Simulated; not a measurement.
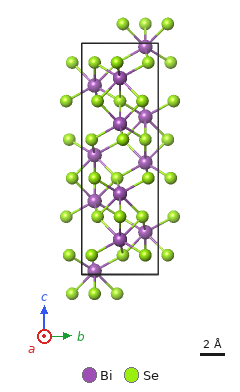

This is the input geometry for a relaxation of crystalline Bi$_{2}$Se$_{3}$ (built on the V2O3-15 type type). The picture is a ball-and-stick view of the conventional cell (3 times the calculation's cell), seen along the a axis. Lengths and directions refer to the drawn axes.

The calculation used an electronic-structure code, DFT, r2SCAN+rVV10, plane waves, PAW.

Input file:
```yaml
crystal:
  lattice:
    - [6.4073418738, -3.6995912072, 0.0284436635]
    - [6.4073418738, 3.6995912072, 0.0284436635]
    - [-4.3009088924, 0.0, 6.467207029]
  atoms:
    - { symbol: Bi, position: [0.1507439287, 0.650743066, 0.9521836109] }
    - { symbol: Bi, position: [0.349256934, 0.8492560713, 0.5478163891] }
    - { symbol: Bi, position: [0.8492560713, 0.349256934, 0.0478163891] }
    - { symbol: Bi, position: [0.650743066, 0.1507439287, 0.4521836109] }
    - { symbol: Se, position: [0.9553036684, 0.0446963316, 0.25] }
    - { symbol: Se, position: [0.0446963316, 0.9553036684, 0.75] }
    - { symbol: Se, position: [0.4552375639, 0.2500228757, 0.7499359168] }
    - { symbol: Se, position: [0.5447624361, 0.7499771243, 0.2500640832] }
    - { symbol: Se, position: [0.2500228757, 0.4552375639, 0.2499359168] }
    - { symbol: Se, position: [0.7499771243, 0.5447624361, 0.7500640832] }
kpoints:
  mp_grid: { grid: [4, 4, 4] }
hamiltonian:
  xc: r2scan
  dispersion: rvv10
scf:
  occupations: { method: fermi_dirac, width: 0.03 }
relax:
  f_tol: 0.01
  cell: {}
  max_steps: 120
```

Run as
```bash
dft run input.yaml --threads 4 --pin off --max-ram 4608MiB --backend cpu --events-out ev --progress --plain --runs-dir out
```

**Where does the relaxation end?**

Over 3 accepted moves (5 points after the start) the energy falls by 0.7 meV per atom. Largest force component: 0.075 eV/Å at the start, 0.0022 eV/Å at the end. Pressure: 0.49 GPa at the start and −0.01 GPa at the end. The line search rejected the trial step at point 1 of the run, counted from 0. At 1 point the geometry stayed and the basis and grid were re-selected for the new cell (energy shift of less than 0.05 meV per atom at most each time). The largest moves relative to the cell, 0.022 Å, are those of Se5, Se6, Se7, Se8, Se9 and Se10. Se6 goes along [−1 −1 0]. Largest moves by element: Se 0.022 Å, Bi 0.010 Å. The volume changes by +0.6 %, with a = b 7.399 → 7.393 Å (−0.1 %), c 19.459 → 19.613 Å (+0.8 %). Among the contacts that change: Bi1–Se5 2.913 → 2.932 Å. The space group stays R-3c (No. 167). The run took 2.9 min on 4 threads of Arm Neoverse V1 (shared host), peak memory 2.4 GiB.

Final geometry:

```
CELL_PARAMETERS angstrom
6.40243 -3.69656 0.02866
6.40243 3.69656 0.02866
-4.29763 0.00000 6.51850
ATOMIC_POSITIONS crystal
Bi 0.15123 0.65124 0.95371
Bi 0.34876 0.84877 0.54629
Bi 0.84877 0.34876 0.04629
Bi 0.65124 0.15123 0.45371
Se 0.95234 0.04766 0.25000
Se 0.04766 0.95234 0.75000
Se 0.45233 0.25001 0.74999
Se 0.54767 0.74999 0.25001
Se 0.25001 0.45233 0.24999
Se 0.74999 0.54767 0.75001
```
